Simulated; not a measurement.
**Run report: RuN, single-point calculation (part 3 of 3)**

Continued. System: RuN (Fm-3m, 2 atoms in the cell). Method: DFT PBE+U, scalar-relativistic, plane waves, PAW, Ueff = 5 eV on Ru atom 1 d, spin-polarised; cutoff 420 eV, 7×7×7 k-mesh, Gaussian smearing of 0.05 eV, collinear spins. The structure was built on a prototype by a generator; it need not be a known phase. It belongs to a series of runs on one base structure; here: random orbitals: harmonics, high filling.

Log, continued:
```
Absolute magnetization: 2.2896 μB (∫|ρ↑−ρ↓|, with the PAW one-centre terms)
Spin contamination: 0.0795 ħ² per cell (⟨S²⟩ above its minimum at these occupations)
Per-site moments (μB) at R_I (Å): [(1.8634221769114672, 0.9301193838749999), (0.03014271077083094, 0.9301193838749999)]
Free energy (F): -6256.241062 eV
Harris-Foulkes:  -6256.241062 eV  (|F-HF|=3.71e-10)
Internal energy: -6256.237415 eV  (E = F + TS)
E sigma→0 (E₀):  -6256.239239 eV
Entropy (-TS):   -0.003647 eV (-1.824 meV/atom)
Fermi energy:    16.628469 eV
--- Per-component energies (eV) ---
  E_band       = -127.999921
  E_kinetic    = 636.765653
  E_local      = -1641.475466  (includes V_loc(G=0)·N_el)
  E_nonlocal   = 392.971146
  E_hartree    = 522.451682
  E_xc         = -246.942980
  E_vxc        = -310.646294  (∫ρ·V_xc dr)
  E_hubbard    = 3.939579  (on-site DFT+U / exact-exchange correction)
  E_vhub       = -8.863700  (the Hubbard potential's part of the band-sum identity)
  E_paw        = -3588.697012  (= ΣΔE_a)
  E_vpaw       = -241.655401  (= ΣTr[D̂ρ^β])
  E_aug_tail   = -0.000087  (compensation charges beyond the density's cutoff)
  E_ewald      = -2335.249932
  E_smearing   = -0.003647  (= −TS)
  E_closure    = 0.000000  (closes the sum)
  Σ components = -6256.241062   (vs F -6256.241062, Δ=0.00e0)
--- Specified on-site occupations, and those of the state reported ---
  electrons in the specified blocks: 4.9500 specified, 6.6971 found
  site 0 (l=d) ↓: largest change of an orbital's occupation 0.5382; electrons 0.1000 specified, 2.2682 found; spectral distance 1.0111
  site 0 (l=d) ↑: largest change of an orbital's occupation 0.2459; electrons 4.8500 specified, 4.4290 found; spectral distance 0.3501
--- Forces (eV/Å), atoms counted from 1 ---
  atom   1  Ru     0.00000000     0.00000000    -0.00000000
  atom   2  N     -0.00000000     0.00000000    -0.00000000
  max |Σ_I F_I| component: 6.48e-29 eV/Å
--- Stress (GPa, compression-positive) ---
      -16.023727       0.000000       0.000000
        0.000000     -16.023727       0.000000
        0.000000       0.000000     -16.023727
  P = ⅓ Tr σ = -16.0237 GPa (-160.237 kbar)
--- Band table (eV; the first three rows and the last of 40) ---
  k-point 0 ↑: bands = ["-57.1876", "-27.1309", "-27.1309", "-27.1309", "0.7116", "11.0717", "11.0717", "11.0717", "13.1594", "13.1594", "15.0311", "15.0311", "15.0311", "19.7829", "29.2679", "36.3692", "36.3692"]
  k-point 1 ↑: bands = ["-57.1845", "-27.1673", "-27.1354", "-27.1354", "1.0048", "10.5893", "11.1029", "11.1029", "12.3306", "12.3306", "14.5357", "16.3843", "16.3843", "20.8974", "29.3918", "34.5538", "34.9382"]
  k-point 2 ↑: bands = ["-57.1803", "-27.2474", "-27.1451", "-27.1451", "1.7447", "9.2696", "10.4702", "10.4702", "12.4093", "12.4093", "14.4640", "18.3142", "18.3142", "22.4389", "28.1564", "31.9487", "31.9487"]
  k-point 19 ↓: bands = ["-55.5380", "-25.5429", "-25.5330", "-25.4713", "2.5097", "11.3435", "11.7043", "12.4005", "16.0629", "16.6372", "17.3305", "19.1315", "20.0941", "26.9334", "27.6440", "27.7761", "31.8260"]
Occupation matrices written to [file]
--- Löwdin populations: 2 sites ---
  site symbol       q [e]    m [muB]
     0     Ru     15.1552     2.2009
     1      N      5.7759     0.0485
  spilling = 0.003278 (of n_electrons = 21.000000)
--- Occupation matrices: 1 shell (run DFT+U table (all-electron-ortho-atomic); ε = 4.49e-4) ---
  Ru0 d_4D: site group Oh (m-3m)
  Ru0 d_4D up     Tr n = 4.4290  λ = 0.724 0.724 0.994 0.994 0.994  [2× z2 0.50 (Eg 1.00) Eg(1.00) | 3× xz 0.33 (T2g 1.00) T2g(1.00)]
  Ru0 d_4D dn     Tr n = 2.2682  λ = 0.297 0.297 0.558 0.558 0.558  [2× z2 0.50 (Eg 1.00) Eg(1.00) | 3× xz 0.33 (T2g 1.00) T2g(1.00)]
  specified occupation → Ru0 d_4D up: matrix, ‖Δ‖_F = 0.3501, Tr Δ = +0.4210, displaced = 0.2813, d_λ = 0.3501; orbital distance = 0.0000
  specified occupation → Ru0 d_4D dn: matrix, ‖Δ‖_F = 1.0111, Tr Δ = -2.1682, displaced = 1.0841, d_λ = 1.0111; orbital distance = 0.0000
  Tr n, λ and their labels are of the run-group-symmetrised matrices; stabiliser: 48 of 96 elements of G0×{1,Θ} (closed), max defect 2.3e-15 at τ = 9.5e-5
```

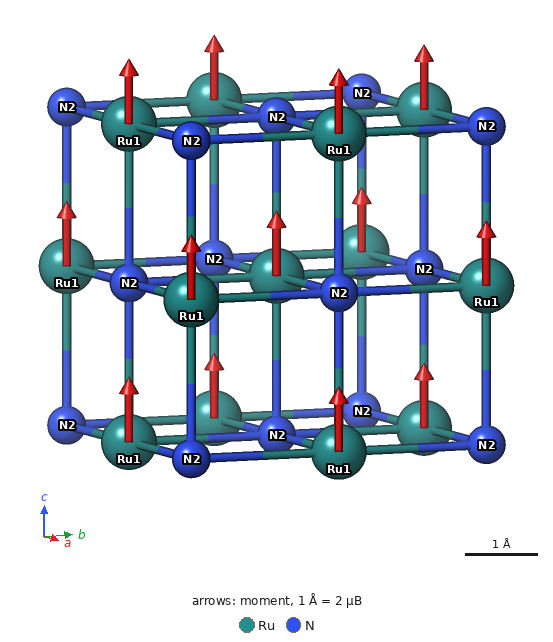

Magnetic moments of the sites as red arrows (ball-and-stick view of the cell 4 times as large as that of the calculation, set on its symmetry axes, seen slightly off an axis; atoms are numbered from 1 in the order of the input); small moments hardly show. The run is collinear, so the axis drawn is arbitrary. Site moments: Ru1 (1.86 μB). They are counted near the atoms and needn't add up to the moment of the cell.

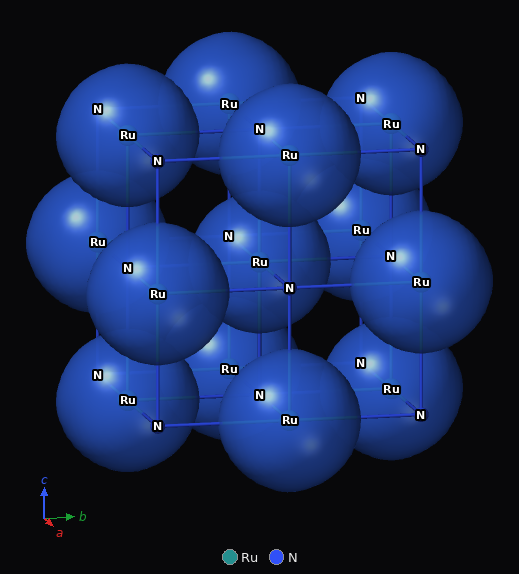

Isosurfaces of the spin density (up minus down) at +0.06 (blue) and −0.06 e/Å³ (red), seen slightly off an axis. Sticks mark near contacts. The outline is the cell set on symmetry axes. The cell of the calculation (2 atoms) carries 2.3 μB net. Only one sign reaches the isovalue. The fields are those of the smooth PAW valence density.

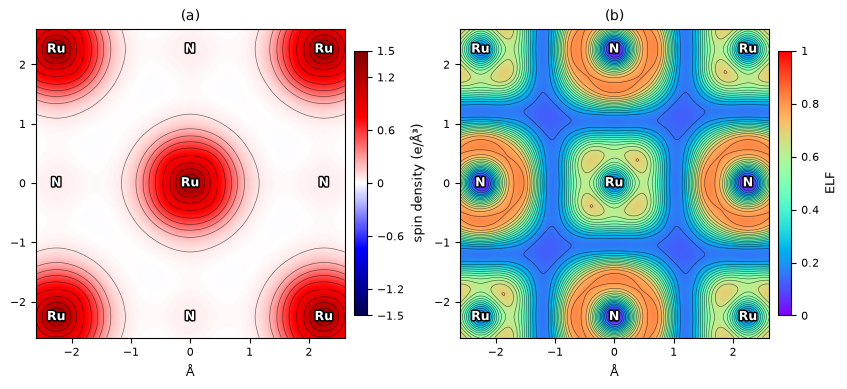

(a) spin density; (b) ELF on the (010) plane of the conventional cell. Atoms in the plane: Ru and N. Ru–N (2.25 Å): the ELF is about 0.20 at the midpoint (a polar contact without a shared pair, in a metal). The strong features right at Ru lie inside the PAW spheres (semicore, d or f shells) and say nothing about bonding. The cell of the calculation (2 atoms) carries 2.3 μB net.

This output came from the following input.

Input:
```yaml
crystal:
  lattice:
    - [0.0, 2.25483487, 2.25483487]
    - [2.25483487, 0.0, 2.25483487]
    - [2.25483487, 2.25483487, 0.0]
  atoms:
    - { symbol: Ru, position: [0.5, 0.5, 0.5], spin: 5.0 }
    - { symbol: "N", position: [0.0, 0.0, 0.0] }
basis:
  ecutwfc: 420
  ecutrho_ratio: 4
kpoints:
  mp_grid: { grid: [7, 7, 7] }
hamiltonian:
  xc: pbe
  hubbard:
    sites:
      - { site: 0, l: d, u_eff: 5.0, starting_ns: [{ spin: up, occupation_matrix: s0up }, { spin: down, occupation_matrix: s0down }] }
    occupation_matrices:
      s0up:
        matrix:
          - [0.97, 0.0, 0.0, 0.0, 0.0]
          - [0.0, 0.97, 0.0, 0.0, 0.0]
          - [0.0, 0.0, 0.97, 0.0, 0.0]
          - [0.0, 0.0, 0.0, 0.97, 0.0]
          - [0.0, 0.0, 0.0, 0.0, 0.97]
      s0down:
        matrix:
          - [0.02, 0.0, 0.0, 0.0, 0.0]
          - [0.0, 0.02, 0.0, 0.0, 0.0]
          - [0.0, 0.0, 0.02, 0.0, 0.0]
          - [0.0, 0.0, 0.0, 0.02, 0.0]
          - [0.0, 0.0, 0.0, 0.0, 0.02]
    ns_hold: { iters: 12 }
scf:
  occupations: { method: gaussian, width: 0.05 }
  lower_state_search: "off"
  max_iter: 150
output:
  forces: true
  stress: true
  eigenvalues: true
  populations: true
  hubbard: { sites: [{ site: 0, l: d }] }
  write_density: true
  write_potential: true
  elf: true
  volumetric_format: npy
magnetization:
  spin_polarized: true
```

Launch command:
```bash
dft run input.yaml --threads 2 --pin off --max-ram 3072MiB --backend cpu --events-out ev --progress --plain --runs-dir out
```

Summary:

```json
{"quantity": "outcome", "value": "converged"}
{"quantity": "space group (tolerance 0.01 Å)", "value": "Fm-3m (225)"}
{"quantity": "electrons treated", "value": "21"}
{"quantity": "free energy", "value": "−6256.2411 eV"}
{"quantity": "Fermi energy", "value": "16.628 eV"}
{"quantity": "gap on the k-point mesh", "value": "none (metallic)"}
{"quantity": "net moment of the cell", "value": "2.26 μB"}
{"quantity": "integrated absolute moment", "value": "2.29 μB"}
{"quantity": "pressure", "value": "−16.02 GPa"}
{"quantity": "largest force (length of the vector)", "value": "under 0.001 eV/Å"}
{"quantity": "hardware", "value": "2 threads of Arm Neoverse N1, 16 GiB of memory available, shared host"}
{"quantity": "wall time", "value": "9.6 s (CPU time 18 s)"}
{"quantity": "peak memory", "value": "0.31 GiB"}
```

Remarks:

Warnings of the run: the typed occupations were not kept. The cell is under a tension of 16.0 GPa at this level, so it is not at its volume of zero pressure.
